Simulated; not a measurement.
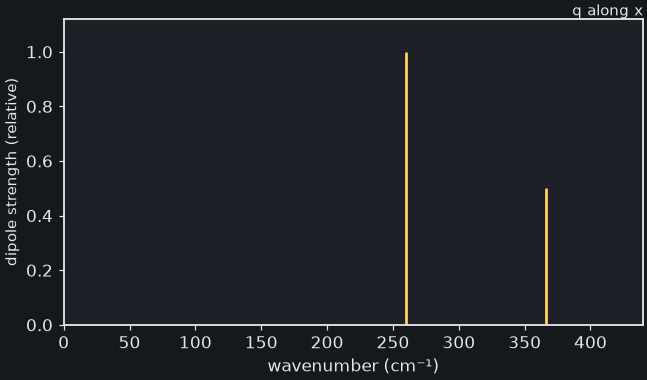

Calculation: optical phonons of an insulator on the approach to the zone centre along x, y and z with the field of polar modes, imaginary frequencies are negative; plane waves with PAW datasets. Level: LDA, no spin polarisation.

wave cutoff 420 eV; k mesh 8×8×8; occupations fixed; pressure 2.5 GPa.

The given structure:
```xyz
2
Lattice="0.0000 2.7504 2.7504 2.7504 0.0000 2.7504 2.7504 2.7504 0.0000" Properties=species:S:1:pos:R:3 pbc="T T T"
Ca    0.0000    0.0000    0.0000
S     2.7504    2.7504    2.7504
```

**Figure.** Polar optical modes, transverse and longitudinal, approaching the zone centre along x for CaS, space group Fm-3m (No. 225) (cell built by us, not taken from a database). The spectrum is scaled to its strongest line.

The transverse (TO, twofold) lines lie at 260.0 and the longitudinal (LO) ones at 366.1 cm⁻¹, the same along x, y and z by the cubic symmetry.

The LDA phonon run behind this took 26 s on one thread of Arm Neoverse V2, with a peak memory of 0.4 GiB. Command: `dft run input.yaml --threads 1 --pin off --max-ram 1228MiB --backend cpu --events-out ev --progress --plain --runs-dir out`. The host was shared with other jobs. The program was a development build.
